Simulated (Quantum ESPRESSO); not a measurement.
**C: 7 runs along one coordinate**

System: C (1 atom in the cell).
Method: Kohn-Sham DFT of a periodic cell, PBE, SSSP 1.3 efficiency PBE, no spin polarisation (Quantum ESPRESSO 7.5).

The 7 runs differ only in the geometry, by an even scaling of the cell at fixed fractional positions. The structure was built on a prototype by a generator; it need not be a known phase.

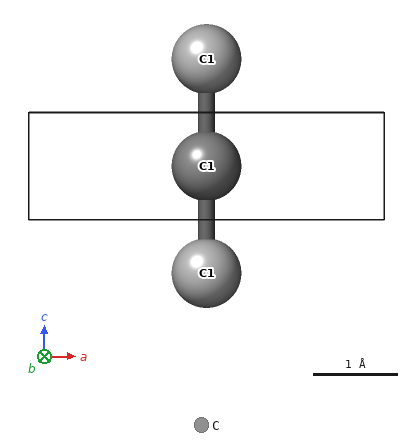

Figure 1. The structure of run 4 (ball-and-stick view of the cell of the calculation, along the b axis; neighbours outside the cell are drawn fainter; atoms are numbered from 1 in the order of the input).

### Input of run 4
```
&CONTROL
  calculation = 'scf'
  prefix = 'pwscf'
  outdir = './tmp'
  pseudo_dir = './pseudo'
  tprnfor = .true.
  tstress = .true.
  disk_io = 'nowf'
/
&SYSTEM
  ibrav = 0
  nat = 1
  ntyp = 1
  ecutwfc = 55
  ecutrho = 440
  nbnd = 7
  occupations = 'smearing'
  smearing = 'fd'
  degauss = 0.00367493
/
&ELECTRONS
  conv_thr = 2d-10
  electron_maxstep = 120
  mixing_beta = 0.5
/
ATOMIC_SPECIES
C     12.0110 C.pbe-n-kjpaw_psl.1.0.0.UPF
CELL_PARAMETERS angstrom
   4.2551700000    0.0000000000    0.0000000000
   0.0000000000    4.2551700000    0.0000000000
   0.0000000000    0.0000000000    1.2822900000
ATOMIC_POSITIONS crystal
C      0.5000000000    0.5000000000    0.5000000000
K_POINTS automatic
6 6 20 0 0 0
```

Command:
```bash
OMP_NUM_THREADS=1 pw.x -in pw.in > pw.out
```

Run 5 differs from it as follows:
```diff
-   4.2551700000    0.0000000000    0.0000000000
-   0.0000000000    4.2551700000    0.0000000000
-   0.0000000000    0.0000000000    1.2822900000
+   4.2833507550    0.0000000000    0.0000000000
+   0.0000000000    4.2833507550    0.0000000000
+   0.0000000000    0.0000000000    1.2907822342
```

### Results, with one run withheld

| run | volume per atom (Å³) | free energy per atom, from the lowest run given (meV) | pressure (GPa) |
| --- | --- | --- | --- |
| 1 | 21.825 | 28.72 | 6.68 |
| 2 | 22.289 | 12.70 | 4.28 |
| 3 | 22.753 | 3.28 | 2.08 |
| 4 | 23.218 | 0.00 | 0.07 |
| 5 | 23.682 | ? | ? |
| 6 | 24.146 | 9.71 | −3.45 |
| 7 | 24.611 | 21.81 | −5.00 |

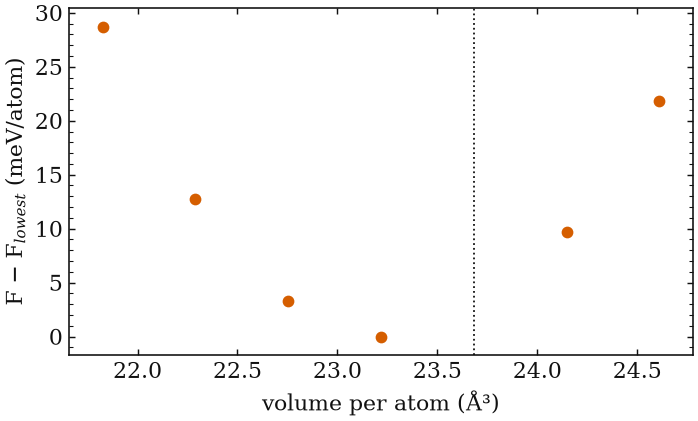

Figure 2. Free energy per atom of the runs given; the dotted line marks run 5.

Fit the runs given and predict run 5.

A cubic polynomial in V^(−2/3) (the Birch–Murnaghan form), fitted to the 6 runs given, misses them by at most 0.02 meV per atom. With x = V^(−2/3) − 0.12327 Å⁻², it reads F = 0.26603 + 1076.7 x + 1.0344e+06 x² − 2.4719e+06 x³ (meV per atom). At run 5 it gives 2.30 meV per atom, and the run itself gives 2.29. The slope of the fit gives a pressure −dF/dV of −1.70 GPa there, and the run prints −1.77 GPa. The two needn't agree exactly: the fit is approximate, and the printed stress is taken on a finite basis. The fit has its minimum at 23.252 Å³ per atom, where V d²F/dV² gives 95.8 GPa. Cell shape and fractional positions are held, so this is the stiffness under even scaling; the relaxed bulk modulus wasn't computed.

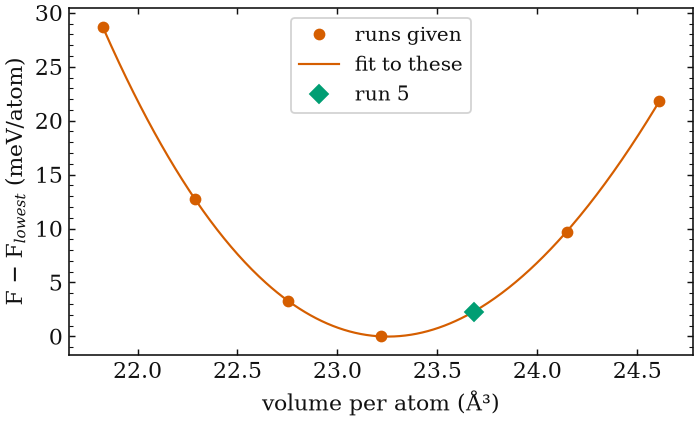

Figure 3. The fit and the withheld run.

### Some lines of the output (run 5)
```
[...]
     unit-cell volume          =     159.8147 (a.u.)^3
     number of k points=   110  Fermi-Dirac smearing, width (Ry)=  0.0037
     total energy              =     -18.35669955 Ry
     total energy              =     -18.36793689 Ry
     total energy              =     -18.36885777 Ry
     total energy              =     -18.36887255 Ry
     total energy              =     -18.36887750 Ry
     total energy              =     -18.36887755 Ry
     the Fermi energy is    -0.9643 ev
!    total energy              =     -18.36887755 Ry
     The total energy is F=E-TS. E is the sum of the following terms:
     Computing stress (Cartesian axis) and pressure
          total   stress  (Ry/bohr**3)                   (kbar)     P=      -17.65
```

Timing: 7 timed runs behind this (PBE single point) took 7.1 to 7.4 s of wall time each (median 7.2 s), on one thread of Arm Neoverse V2. The hosts were shared, so the times are rough.
